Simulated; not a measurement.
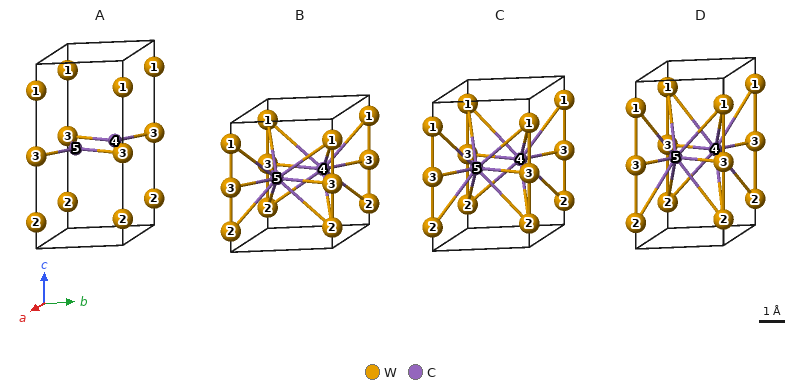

4 geometries from one relaxation of solid W$_{3}$C$_{2}$ (a generated structure, set up in P6/mmm) (coarse preliminary run), in shuffled order. A ball-and-stick model of the cell of the calculation, seen slightly off an axis.

Method: DFT PBE, scalar-relativistic, plane waves, PAW. Set-up: plane-wave cutoff 420 eV; k-point mesh 6 × 6 × 4; occupations gaussian; smearing width 0.1 eV; no spin polarisation; cell and atoms relaxed; force threshold 0.04 eV/Å; at most 70 steps.

> Order the frames from highest to lowest energy.

B, C, D, A. They are steps 0, 3, 6, 15, at +4360 meV per atom, +1168 meV per atom, +188 meV per atom relative to the last. Over 13 accepted moves (15 points after the start) the energy falls by 4360 meV per atom. The largest force component goes from 6.6 to 0.031 eV/Å. The pressure goes from 99.58 to 0.09 GPa. The SCF was repeated twice at an unchanged geometry on a basis and grid sized afresh for the cell, which shifted the energy by 89.7 meV per atom at most. The largest moves relative to the cell, 0.14 Å, are those of W1 and W2. W2 goes along −c. C stays in place. Cell: a = b 4.201 → 3.582 Å (−14.7 %), c 5.456 → 7.790 Å (+42.8 %). Volume +3.8 %. Some distances before and after: W1–W3 1.852 → 2.781 Å, W1–W2 1.752 → 2.228 Å, W1–C4 3.052 → 3.466 Å, W3–C4 2.426 → 2.068 Å. Near contacts open, among them: W1–W3 (1.85 → 2.78 Å), W2–W3 (1.85 → 2.78 Å). The space group stays P6/mmm (No. 191). The run took 18 s on 1 thread of AMD EPYC 9R45 96-Core Processor (Zen 5), on a shared host, peak memory 0.44 GiB.
